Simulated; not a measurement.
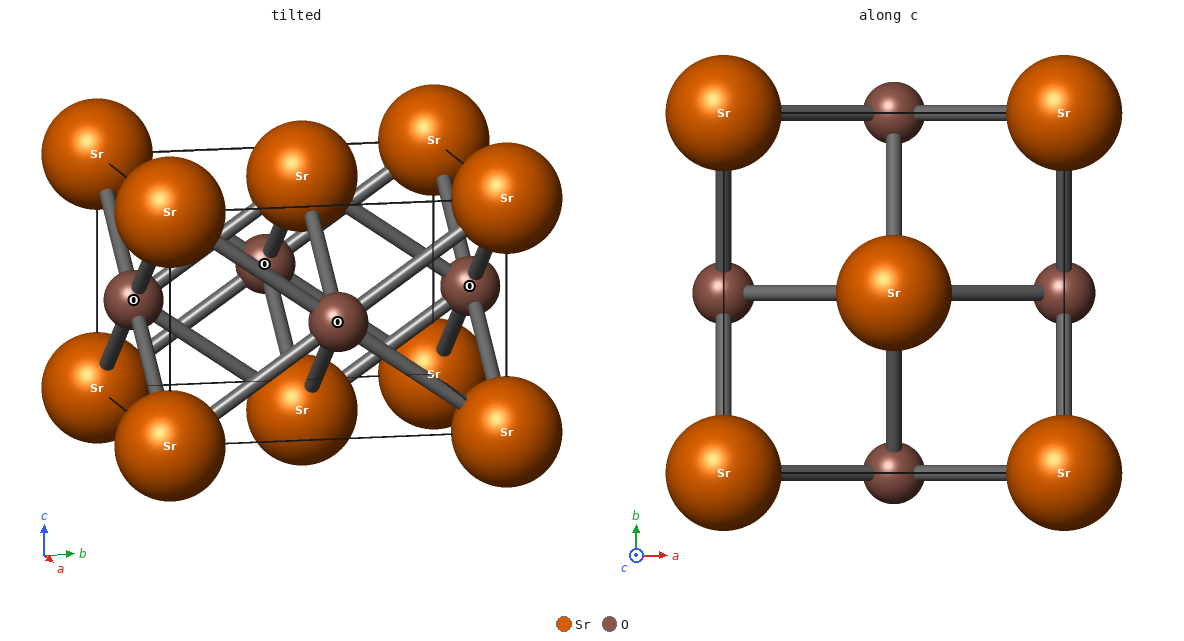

Ball-and-stick drawing of the structure, looking slightly off an axis and along the c axis. Lines trace the edges of the conventional unit cell.

SrO, space group Cmmm (No. 65), a = 4.267 Å, b = 4.509 Å, c = 3.103 Å, α = 90.00°, β = 90.00°, γ = 90.00°. The initial geometry was a structure type filled with these elements by a generator (whether the compound takes this form wasn't checked). The cell was then strained or its atoms displaced on purpose. It was run through an electronic-structure code as a DFT input.

This one geometry was computed with an electronic-structure code (DFT, plane waves, PAW) at three levels of theory: HSE06, r2SCAN and PBE. It was relaxed with r2SCAN and then strained.

Question: Which level gives the highest pressure at this volume, and what does that say about its equilibrium volume?

Answer: Highest: PBE (3.1 GPa), which points to the largest equilibrium volume. Lowest, with the smallest volume: HSE06 (0.1 GPa) and r2SCAN (0.4 GPa). Levels within 0.5 GPa of each other can't be told apart.

Question: How does the band gap change with the level of theory?

Answer: PBE: a gap of 2.81 eV, indirect; r2SCAN: a gap of 3.32 eV, indirect; HSE06: a gap of 4.34 eV, indirect.

Question: Collect the results in a table.

Answer:
| level | cutoff (eV) | k-mesh of the run's cell | gap (eV) | pressure (GPa) |
| --- | --- | --- | --- | --- |
| HSE06 | 420 | 6×6×6 | 4.34 | 0.1 |
| r2SCAN | 500 | 8×8×8 | 3.32 | 0.4 |
| PBE | 420 | 8×8×8 | 2.81 | 3.1 |

Gaps are taken on the k-mesh, the band path or extra points of each run.

Wall-clock times with 2 atoms in the input: PBE single point, 1.8 s; r2SCAN single point, 3.6 s; HSE06 single point, 26 s. They ran on 4 threads of Arm Neoverse N1. Launch command: `dft run input.yaml --threads 4 --pin off --max-ram 3686MiB --backend cpu --events-out ev --progress --plain --runs-dir out`. The times give a sense of scale, and aren't a controlled comparison. The hosts were shared with other jobs. The program was a development build.
